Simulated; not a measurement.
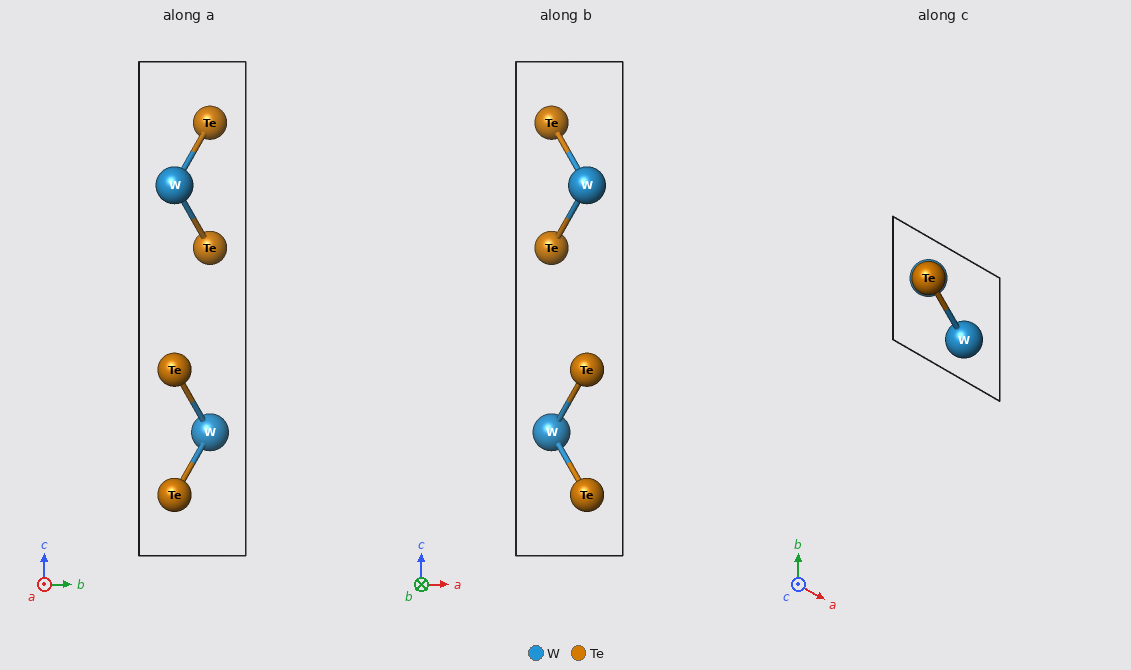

The image is a ball-and-stick drawing of a crystal, viewed along the a axis, along the b axis and along the c axis. One conventional unit cell is framed, with atoms on its boundary repeated.

Lattice parameters: a = 3.539 Å, b = 3.539 Å, c = 14.206 Å, α = 90.00°, β = 90.00°, γ = 120.00°.

Q: Write down what is shown as a table of Wyckoff sites, with free fractional coordinates to two decimals.

A: Space group P6_3/mmc (No. 194).
```json
{"atom": "W", "site": "2c", "x": "0.3333", "y": "0.6667", "z": "0.25"}
{"atom": "Te", "site": "4f", "x": "0.6667", "y": "0.3333", "z": "0.38"}
```

Provenance: a structure type filled with these elements by a generator (whether the compound takes this form wasn't checked). Earlier steps of the study may have refined or changed the cell and positions. It was run through an electronic-structure code as a DFT input.

The r2SCANh single point behind this (6 atoms in its input) took 2.7 min on one NVIDIA H100 GPU, with 2 threads of AMD EPYC 7R13 (Zen 3). The host was shared, so the time is rough. The program was a development build.
